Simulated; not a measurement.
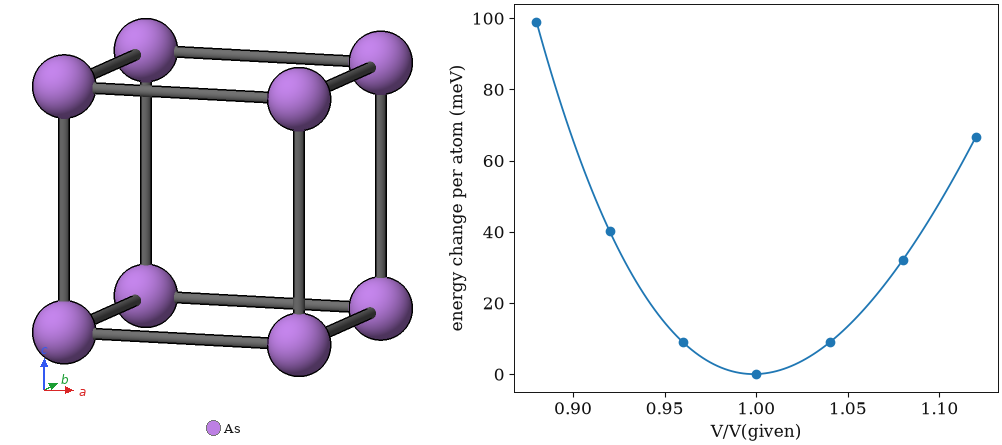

The plot gives the computed energy change per atom against V/V(given) for As, space group Pm-3m (No. 221). The conventional cell is drawn beside the plot.

Structure:
```
As
1.0
     2.69188    0.00000    0.00000
     0.00000    2.69188    0.00000
     0.00000    0.00000    2.69188
As
1
Direct
  0.00000 0.00000 0.00000
```

Computed with an electronic-structure code: plane-wave DFT, scalar-relativistic PAW made under PBE with cores redone for the functional, no dispersion; the given relaxed cell is scaled uniformly, energy at zero smearing counts from the unscaled cell, pressure at the given Fermi-Dirac smearing is positive in compression. Level: PBEsol, no spin polarisation.

```tsv
setting	value
wave cutoff	420 eV
smearing width	0.1 eV
k mesh	13×13×13
```

V(given) is 19.51 Å³/atom.

Question: Give the fitted equation-of-state parameters.

Answer: A third-order Birch–Murnaghan fit gives V0 = 19.48 Å³/atom, B0 = 91.6 GPa and B′ = 4.5.

Time and hardware: 7 timed runs behind this (PBEsol equation of state) took 0.73 to 0.97 s of wall time each (median 0.76 s), on 2 threads (processor not recorded). The program was a development build.
